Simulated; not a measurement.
System: HfS₂.

Computed with an electronic-structure code: relaxed lattice of one prototype by several density functionals, zero stress, symmetry kept, spin-unpolarised plane waves.

prototype 1T (CdI2) bulk; atoms in cell 3; periodic directions 3.

What does the calculation give for the volume per atom by functional? The cases: PBE-D4; PBE-D3(BJ); r2SCAN+rVV10.

PBE-D3(BJ) gives 21.699 Å³, PBE-D4 22.122 Å³ and r2SCAN+rVV10 22.364 Å³.

```json
{"functional": "PBE-D4", "volume per atom (Å³)": "22.122", "lattice constant a (Å)": "3.616", "lattice constant c (Å)": "5.860"}
{"functional": "PBE-D3(BJ)", "volume per atom (Å³)": "21.699", "lattice constant a (Å)": "3.610", "lattice constant c (Å)": "5.767"}
{"functional": "r2SCAN+rVV10", "volume per atom (Å³)": "22.364", "lattice constant a (Å)": "3.630", "lattice constant c (Å)": "5.878"}
```

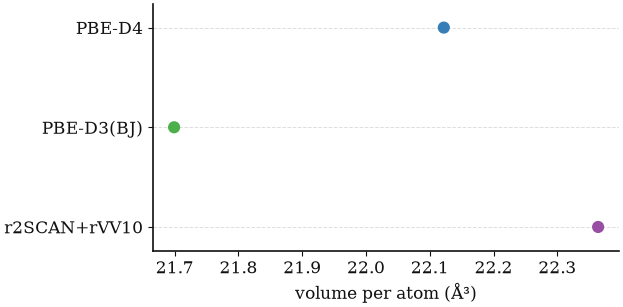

Wall times with 3 atoms in the input: PBE-D3(BJ) relaxation, 3.8 s; PBE-D4 relaxation, 4.5 s; r2SCAN+rVV10 relaxation, 20 s. They ran on 4 threads of Intel Xeon Platinum 8488C (Sapphire Rapids). This isn't a like-for-like benchmark. The hosts were shared, and the program was a development build.
